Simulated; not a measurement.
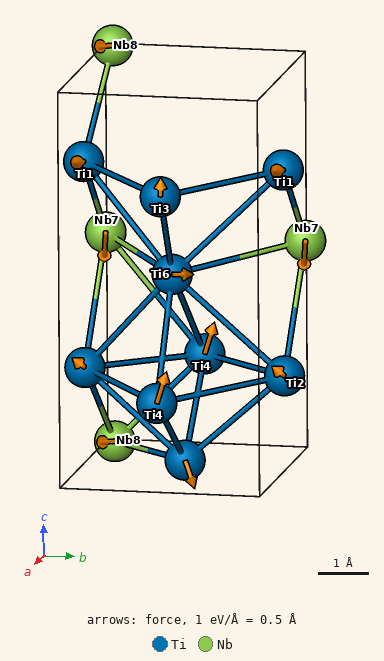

Starting geometry of a crystal of Ti3Nb (built on the Cu3Au (L1_2)_221 type) (coarse preliminary run) with the computed forces as orange arrows. A ball-and-stick model of the cell of the calculation, reduced to other axes, seen slightly off an axis. Lengths and directions refer to the drawn axes.

The calculation used an electronic-structure code, DFT PBE, scalar-relativistic, plane waves, PAW.

Input file:
```yaml
crystal:
  lattice:
    - [4.1540461738, 0.0505998409, 0.0500482024]
    - [0.0505998409, 4.1341314406, 0.0494587845]
    - [0.1000964048, 0.0989175689, 8.2642004211]
  atoms:
    - { symbol: Ti, position: [0.0075091516, 0.5614709802, 0.2450889029] }
    - { symbol: Ti, position: [-0.0069478145, 0.503603732, 0.7577128084] }
    - { symbol: Ti, position: [0.4952231087, 0.0274567965, 0.2562110702] }
    - { symbol: Ti, position: [0.5130783538, 0.0041938602, 0.7757465651] }
    - { symbol: Ti, position: [0.4955793058, 0.5115125182, -0.0175266337] }
    - { symbol: Ti, position: [0.5415360978, 0.4559043438, 0.5068628585] }
    - { symbol: Nb, position: [0.9926564706, -0.0507732124, 0.4719091145] }
    - { symbol: Nb, position: [-0.0386346738, -0.0133690184, 0.003995314] }
basis:
  ecutwfc: 420
kpoints:
  mp_grid: { grid: [6, 6, 4] }
hamiltonian:
  xc: pbe
scf:
  occupations: { method: gaussian, width: 0.1 }
output:
  forces: true
  stress: true
  eigenvalues: true
relax:
  adjacent_minimum: "off"
  f_tol: 0.015
  max_steps: 120
  cell: { stress_tol: 0.15 }
```

Launched with:
```bash
dft run input.yaml --threads 1 --pin off --max-ram 2560MiB --backend cpu --events-out ev --progress --plain --runs-dir out
```

Question: What follows when this structure is relaxed?

Answer: It isn't relaxed: the largest force vector, on Nb7, is 2.06 eV/Å. The atoms end up moving mostly along the starting forces (cosine between the two patterns 0.89). The largest move relative to the cell is that of Nb7, 0.31 Å roughly along [−2 0 −1]. Largest moves by element: Nb 0.31 Å, Ti 0.26 Å. Cell: a 4.135 → 4.011 Å (−3.0 %), b 4.155 → 4.359 Å (+4.9 %), c 8.265 → 8.044 Å (−2.7 %), α 88.6° → 90.0°, β 88.6° → 90.0°, γ 88.6° → 90.0°. Volume −0.8 %. Among the contacts that change: Ti2–Nb7 3.331 → 2.840 Å, Ti4–Nb7 3.369 → 2.966 Å, Ti4–Ti6 3.211 → 2.840 Å, Ti1–Nb7 2.495 → 2.840 Å. The space group (tolerance 0.01 Å) goes from P1 (No. 1) to Pmmm (No. 47). Over 8 accepted moves (9 points after the start) the energy falls by 143 meV per atom. Largest force component: 1.7 eV/Å at the start, 0.00084 eV/Å at the end. Pressure: 2.18 GPa at the start and 0.01 GPa at the end. At 1 point the geometry stayed and the basis and grid were re-selected for the new cell (energy shift of less than 0.05 meV per atom at most each time). Cost: 5.4 min on 1 thread of Intel(R) Xeon(R) 6975P-C (Granite Rapids), with other jobs on the host, peak memory 0.76 GiB.
